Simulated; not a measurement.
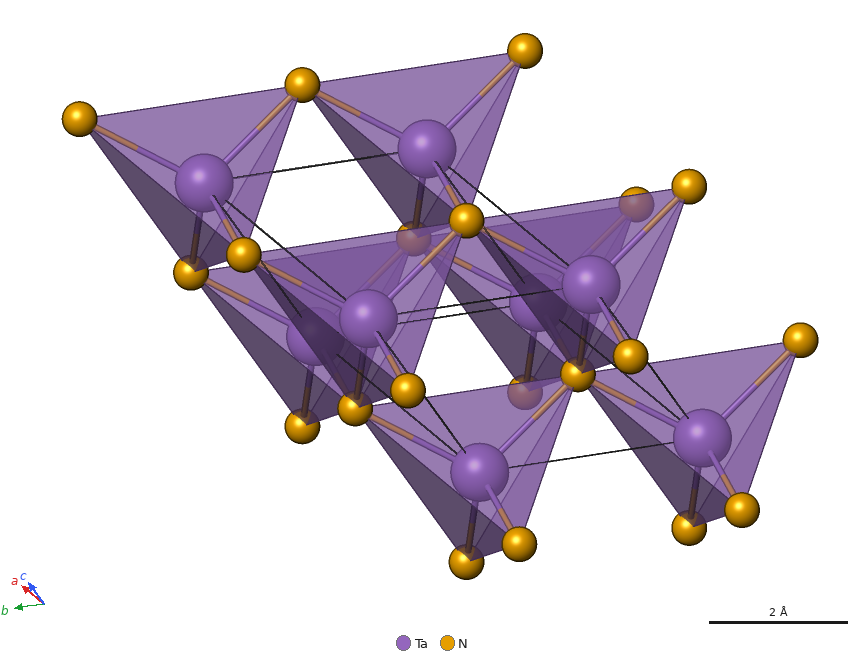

The crystal in a polyhedral representation, seen from a general direction. The edges of the simulation cell are marked. Some atoms of the next cells are drawn as well.

Input used:
```yaml
crystal:
  lattice:
    - [0.0, 2.3821777771, 2.3821777771]
    - [2.3821777771, 0.0, 2.3821777771]
    - [2.3821777771, 2.3821777771, 0.0]
  atoms:
    - { symbol: Ta, position: [0.0, 0.0, 0.0], spin: 0.05 }
    - { symbol: "N", position: [0.25, 0.25, 0.25] }
basis:
  ecutwfc: 500
  ecutrho_ratio: 4
kpoints:
  mp_grid: { grid: [12, 12, 12] }
hamiltonian:
  xc: r2scan
scf:
  occupations: { method: gaussian, width: 0.05 }
output:
  forces: true
  stress: true
  eigenvalues: true
  populations: true
magnetization:
  spin_polarized: true
```
Run as:
```sh
dft run input.yaml --threads 2 --pin off --max-ram 2662MiB --backend cpu --events-out ev --progress --plain --runs-dir out
```

The calculation used DFT r2SCAN, scalar-relativistic, plane waves, PAW, with a plane-wave cutoff of 500 eV, k-points on a 12×12×12 grid, Gaussian smearing of 0.05 eV, collinear spins.

### Metal or not?

No gap: in this calculation bands cross the Fermi level.

### How far is the cell from zero pressure?

The computed pressure is -5.0 GPa (stretched: it would shrink).

### Is it magnetic?

No: the moments vanish.

Origin of the cell: a structure type filled with these elements by a generator (whether the compound takes this form wasn't checked). The cell was then strained or its atoms displaced on purpose. It was run through an electronic-structure code as a DFT input.

At this level of theory the run's own cell isn't at rest (stretched, at -5 GPa), so its distances can differ from those at equilibrium, the more so the softer the solid, and its magnetic state may change on relaxation.

Cost: the r2SCAN single point behind this (2 atoms in its input) needed 14 s (wall time) on 2 threads of Arm Neoverse V2, with a peak memory of 0.43 GiB. The host was shared, so the time is rough. The program was a development build.
